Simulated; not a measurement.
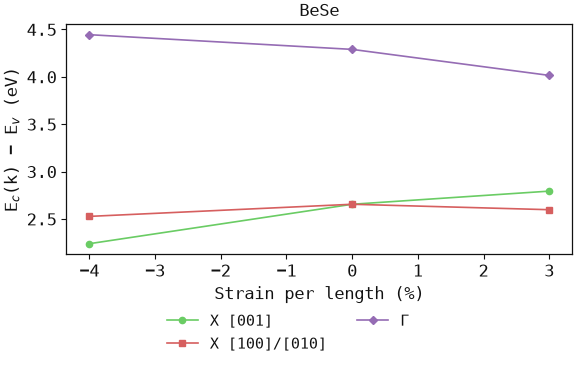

Lowest conduction level at each named k point, counted from the valence-band top at Γ.

System: zincblende BeSe, space group F-43m, 2 atoms in the primitive cell, relaxed with r2SCAN; unstrained, cubic a = 5.162 Å. The cell is strained along z with the other two lengths held; symmetry fixes the atoms. Points keep the names of the unstrained cell; those that the strain makes unlike carry their directions on the cubic axes x, y, z. Level of theory: PBE, built-in PAW set, no spin polarisation, no spin-orbit coupling, 8×8×8 k mesh, 420 eV cutoff, Fermi-Dirac smearing of 0.02 eV.

How does the strain split the X points of the conduction band?

Answer. Unstrained, the X points are equivalent. At −4 % the lowest conduction level is 2.24 eV at X [001] and 2.53 eV at X [100]/[010] above the valence top, a splitting of 0.29 eV, or 72 meV for each 1 % of strain on average.

The values:
```csv
strain,X [001] (eV),X [100]/[010] (eV),Γ (eV)
−4 %,2.24,2.53,4.44
0 %,2.66,2.66,4.29
+3 %,2.79,2.60,4.02
```

The strain splits the threefold valence top at Γ, and levels count from its highest part. Spin-orbit coupling is left out, which matters for Se. LDA, GGA and most meta-GGA functionals understate gaps.

Cost: 3 timed runs behind this (PBE single point; inputs of 2 atoms) took 0.36 to 4.5 s of wall time each, on 2 to 4 threads of Arm Neoverse V1 (where recorded). Launch command of the longest: `dft run input.yaml --threads 2 --pin off --max-ram 2211MiB --backend cpu --events-out ev --progress --plain --runs-dir out`. Some hosts were shared with other jobs. The program was a development build.
